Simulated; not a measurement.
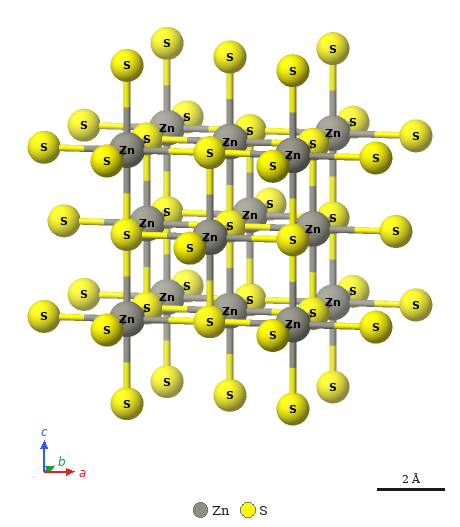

Reference structure: solid ZnS (a generated structure, set up in Fm-3m). A ball-and-stick model of the conventional cell (4 times the calculation's cell), seen slightly off an axis. Lengths and directions refer to the drawn axes.

All numbers below come from DFT, PBE, PAW with the program's default frozen-core files, scalar-relativistic. Settings: plane-wave cutoff 420 eV; k-point mesh 15 × 15 × 15; occupations fermi dirac; smearing width 0.05 eV; no spin polarisation.

The variant: All lengths are scaled by −0.8 % (volume −2.5 %), the atoms keeping their fractional coordinates. No relaxation follows.

> What does the calculation give for the changed structure?

Energy change: +3.0 meV per atom. Pressure: 0.0 GPa before, 2.3 GPa after. All forces vanish by symmetry. Near-neighbour distances before and after: S–Zn 2.552 → 2.530 Å. The space group stays Fm-3m (No. 225).

Of two timed runs behind this (inputs of 2 atoms), the shorter needed 4.9 s of wall time and the longer 22 s, on one thread (processor not recorded). The program was a development build.
